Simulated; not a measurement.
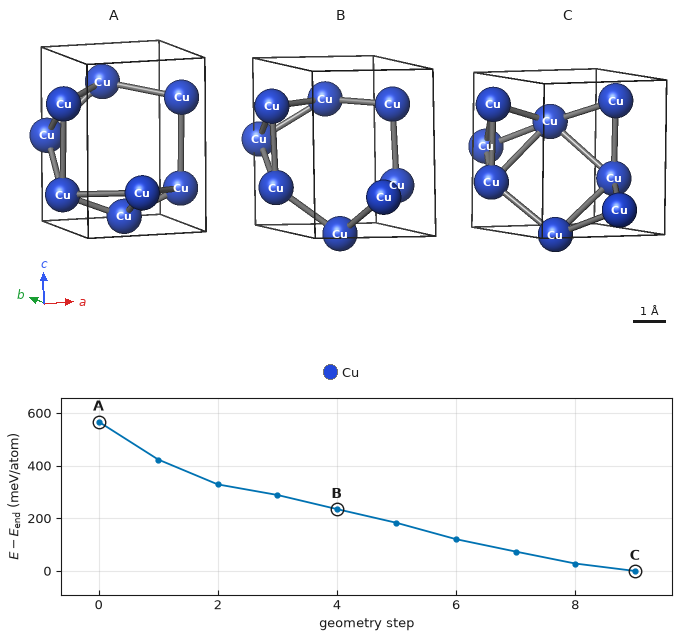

Frames of a relaxation of a crystal of Cu (a generated structure, set up in P1) (coarse preliminary run), marked on the history of the run. Style: ball-and-stick. Shown: the cell of the calculation, slightly off an axis.

The calculation used DFT PBE, scalar-relativistic, plane waves, PAW. Settings: plane-wave cutoff 420 eV; k-point mesh 6 × 6 × 4; occupations gaussian; smearing width 0.2 eV; no spin polarisation; cell and atoms relaxed; force threshold 0.025 eV/Å; at most 60 steps.

### What happens along the run?

The run was cut off at its time limit before the relaxation converged, so the last structure is only a point on the way. The atom that moves furthest relative to the cell is a Cu atom (1.07 Å roughly along [2 3 0]). The volume changes by −18.2 %, with a 3.980 → 3.935 Å (−1.1 %), b 3.885 → 4.043 Å (+4.1 %), c 5.608 → 5.018 Å (−10.5 %), α 89.0° → 93.8°, β 89.9° → 88.7°, γ 93.2° → 117.2°. Some distances before and after: Cu–Cu 4.643 → 2.470 Å, Cu–Cu 4.620 → 2.478 Å, Cu–Cu 4.567 → 2.498 Å, Cu–Cu 4.477 → 2.499 Å. New near contacts form: Cu–Cu (3.57 → 2.50 Å), Cu–Cu (4.16 → 2.52 Å), Cu–Cu (4.48 → 2.50 Å), Cu–Cu (4.57 → 2.50 Å). The space group stays P1 (No. 1). Over 9 geometry steps the energy falls by 567 meV per atom. Largest force component: 3.5 eV/Å at the start, 0.26 eV/Å at the end. Pressure: 7.42 GPa at the start and 0.56 GPa at the end. Cost: 9.7 min on 1 thread of Arm Neoverse V2, with other jobs on the host, peak memory 0.62 GiB. From step 0 to 4: a Cu atom moves most (0.52 Å), volume −3.8 %, energy −332 meV per atom. From step 4 to 9: Cu atoms move most (0.69 Å), volume −14.9 %, energy −235 meV per atom.

| step | E − E(0), meV/atom | largest force component, eV/Å | pressure, GPa | volume, Å³/atom |
| --- | --- | --- | --- | --- |
| 0 | 0.00 | 3.4668 | 7.42 | 14.427 |
| 1 | -143.88 | 1.8740 | 2.88 | 14.421 |
| 2 | -238.43 | 0.7082 | 1.49 | 14.184 |
| 3 | -278.61 | 0.4476 | 0.70 | 14.037 |
| 4 | -332.26 | 0.7213 | -1.67 | 13.874 |
| 5 | -384.39 | 0.7435 | -3.36 | 13.525 |
| 6 | -446.61 | 0.7317 | -0.38 | 12.647 |
| 7 | -493.68 | 0.7072 | 0.31 | 12.157 |
| 8 | -539.12 | 0.3631 | -0.14 | 11.930 |
| 9 | -567.37 | 0.2599 | 0.56 | 11.807 |
